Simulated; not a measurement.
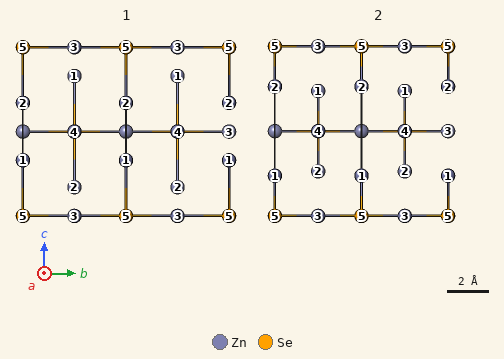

Two geometries of solid Zn4Se (a generated structure, set up in I4/mmm) (coarse preliminary run), drawn at one scale. One is the start of a relaxation, the other its converged end. The picture is a ball-and-stick view of the conventional cell (2 times the calculation's cell), repeated 1 × 2 × 1 with one cell outlined, seen along the a axis. Lengths and directions refer to the drawn axes.

All numbers below come from an electronic-structure code, DFT PBE, scalar-relativistic, plane waves, PAW. (plane-wave cutoff 420 eV; k-point mesh 6 × 6 × 6; occupations gaussian; smearing width 0.1 eV; no spin polarisation; cell and atoms relaxed; force threshold 0.04 eV/Å; at most 70 steps)

### Which of the two is the end point?

Structure 1 is the relaxed one. The largest moves relative to the cell, 0.77 Å, are those of Zn1 and Zn2. Zn1 goes along +c. Se stays in place. The volume changes by +41.0 %, with a = b 4.265 → 5.077 Å (+19.0 %), c 8.351 → 8.307 Å (−0.5 %). Some distances before and after: Zn1–Se5 1.979 → 2.739 Å, Zn3–Se5 2.132 → 2.538 Å. The space group stays I4/mmm (No. 139). The energy falls by 1403 meV per atom in 9 accepted moves (11 points after the start). Largest force component: 8.9 eV/Å at the start, 0.0087 eV/Å at the end. Pressure: 54.12 GPa at the start and −0.06 GPa at the end. The SCF was repeated twice at an unchanged geometry on a basis and grid sized afresh for the cell, which shifted the energy by 21.1 meV per atom at most.

The PBE cell relaxation behind this (5 atoms in its input) needed 1.7 min (wall time) on one thread of Arm Neoverse V2, with a peak memory of 0.43 GiB. The command was `dft run input.yaml --threads 1 --pin off --max-ram 2560MiB --backend cpu --events-out ev --progress --plain --runs-dir out`. The host was shared with other jobs. The program was a development build.
